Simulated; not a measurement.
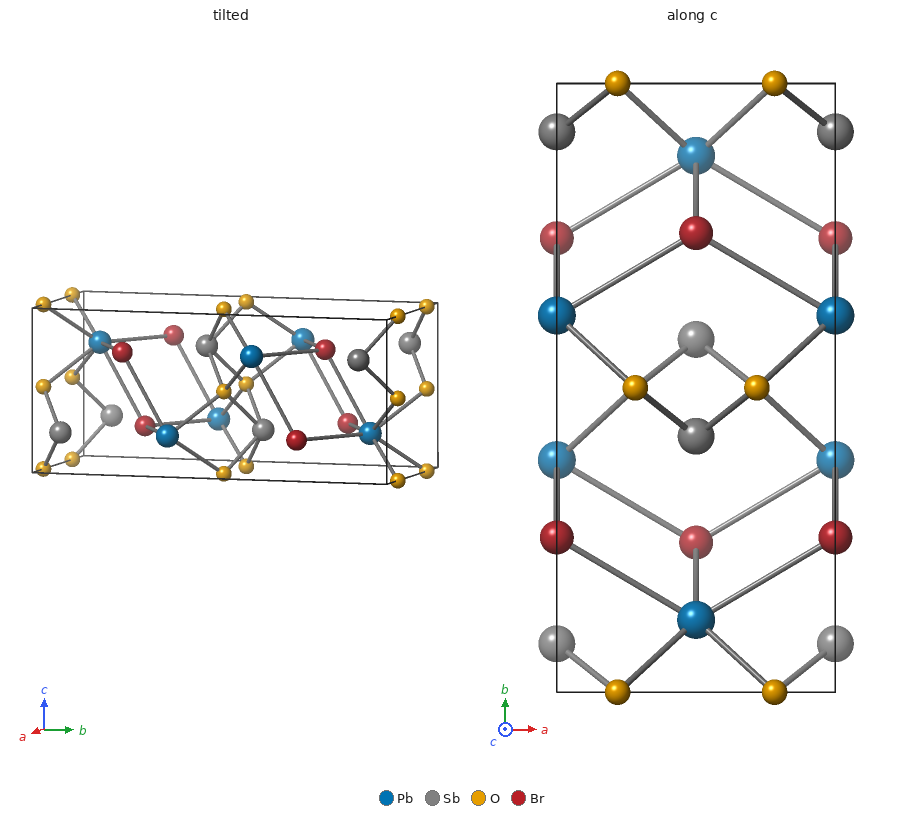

This ball-and-stick model is shown slightly off an axis and along the c axis. The parallelepiped is the conventional unit cell. Cell: a = 5.78 Å, b = 12.62 Å, c = 5.62 Å, α = 90.00°, β = 90.00°, γ = 90.00°.

The geometry is that of a generated cell, made by putting these elements into a known structure type (the compound may or may not exist in this form), without relaxation. It was the input of a calculation with the program.

### Describe the arrangement of the atoms.

The structure is one of SbPbBrO$_{2}$. The symmetry is that of Cmcm (No. 63), on a base-centred orthorhombic lattice. Content of the cell: 4 Sb, 4 Pb, 4 Br, 8 O (Z = 4). The Pb atoms are each bonded to four O and four Br (about 2.6 Å to O, 3.2 to 3.4 Å to Br). Sb is linked to four O at about 2.1 Å. Around each O lie two Pb and two Sb in a distorted tetrahedral arrangement (about 2.6 Å to Pb, 2.1 Å to Sb). Br is coordinated by four Pb in a distorted tetrahedral arrangement at about 3.2 to 3.4 Å. The bonds build a three-dimensional framework.

Run with an electronic-structure code, DFT, PAW plane waves, r2SCAN and these settings: a kinetic-energy cutoff of 500 eV, k-points about 0.24 Å⁻¹ apart, Gaussian smearing of 0.027 eV, no spin polarisation.

### What does the calculation say: metal or gapped?

A semiconductor at this level, with a gap of 2.12 eV on the k-mesh.

### List the Bader charges.

Sb +1.87 e; Pb +1.36 e; Br -0.69 e; O -1.27 e.

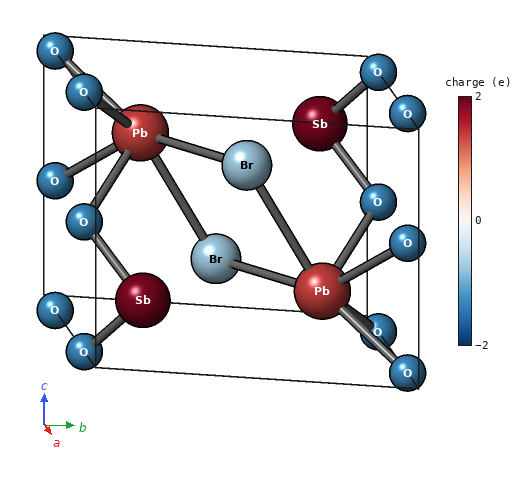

The atoms coloured by those charges. The run's cell of 10 atoms is drawn, so axes and origin can differ from the first picture.

### Is this the optimised geometry for these settings?

No. The largest force is 1.48 eV/Å, on Sb. The pressure is -3.6 GPa, so the cell would contract. The stress isn't hydrostatic: its largest component is 5.1 GPa in size.

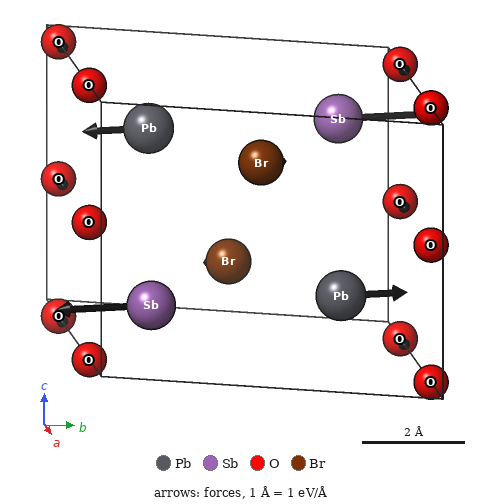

The forces as arrows. The run's cell of 10 atoms is drawn, so axes and origin can differ from the first picture.

Run time: the run behind this (10 atoms in its input) needed 2.6 min of wall time on one thread (processor not recorded). The program was a development build.
